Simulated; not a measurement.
# Te₂MoCl (slab): what the fields show

Input file:

```
crystal:
  lattice:
    - [3.5045968316, 0.0, 0.0]
    - [-1.7522984158, 3.0350698862, 0.0]
    - [0.0, 0.0, 20.6332144256]
  atoms:
    - { symbol: Mo, position: [0.0, 0.0, 0.2819050436] }
    - { symbol: Te, position: [0.3333333333, 0.6666666667, 0.3699479038] }
    - { symbol: Te, position: [0.3333333333, 0.6666666667, 0.1938621834] }
    - { symbol: Cl, position: [0.8888888889, 0.1111111111, 0.4731795165], spin: 1.0 }
basis:
  ecutwfc: 420
kpoints:
  mp_grid: { grid: [9, 9, 1] }
hamiltonian:
  xc: pbe
  pseudopotentials: { kind: paw, paw: { folder: soft_1 } }
  dispersion: d3bj
scf:
  occupations: { method: gaussian, width: 0.05 }
output:
  forces: true
  eigenvalues: true
  populations: true
  write_density: true
  write_potential: true
  elf: true
  volumetric_format: npy
magnetization:
  spin_polarized: true
efield:
  axis: 3
  dipole_correction: true
  ramp_width: 0.04
```

Run with:

```sh
dft run input.yaml --threads 2 --pin off --max-ram 6144MiB --backend cpu --events-out ev --progress --plain --runs-dir out
```

A point of a scan over the structure, not its minimum; not relaxed (largest force 0.4 eV/Å); PAW files of the earlier set (soft_1); the program warned that a starting moment wasn't kept; spin-polarised, but the moments vanished.

Computed with DFT PBE+D3(BJ), scalar-relativistic, plane waves, PAW.

The density is the valence pseudo-density of a PAW calculation; it isn't the true density close to the nuclei.

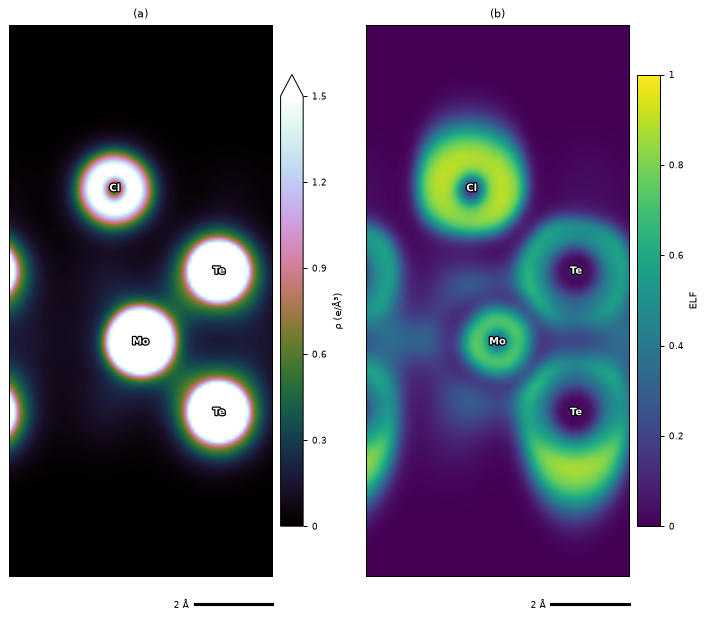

Figure 1. (a) valence charge density (pseudo); (b) ELF on the (110) plane of the calculation cell, a cut from vacuum to vacuum.

Q: Interpret the plot.

A:
- Atoms in the plane: Mo, Te and Cl.
- Te–Mo (2.72 Å): ρ at the midpoint is about 0.44 e/Å³; the ELF is about 0.50 at the midpoint.
- The density dies away to nearly zero in the vacuum.
- The ELF also peaks beside Cl, away from the bonds: lone-pair regions.
- The features right at Mo lie inside the PAW spheres, where the map follows smoothed inner orbitals and isn't to be read closely.

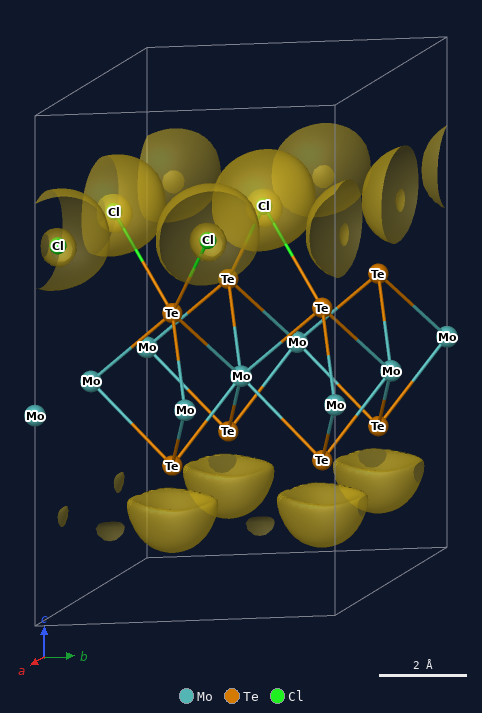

Figure 2. Isosurface of the ELF at 0.7 (yellow), seen slightly off an axis. Only the valence region is drawn (cores and ρ < 0.01 e/Å³ removed). Sticks mark near contacts.

Q: Describe the localisation domains.

A: The ELF exceeds this value in one lobe on Te, pointing away from the bonds (lone pairs) and one region wrapped around Cl (its valence shell), counted in one cell of 4 atoms. Counts are for one cell; the picture repeats the cell along the surface. Profiles from the grid: Te–Cl (2.78 Å): the ELF peaks at about 0.85 in the valence shell of Cl, 0.8 Å from its nucleus, and drops to about 0.35 between the two atoms.

Q: Metal or insulator at this level of theory?

A: It has no gap at the Fermi level in this calculation.

Cost: the PBE+D3(BJ) single point behind this (4 atoms in its input) took 36 s on 2 threads of Intel Xeon Platinum 8259CL (Skylake/Cascade Lake), with a peak memory of 0.67 GiB. The host was shared with other jobs. The program was a development build.
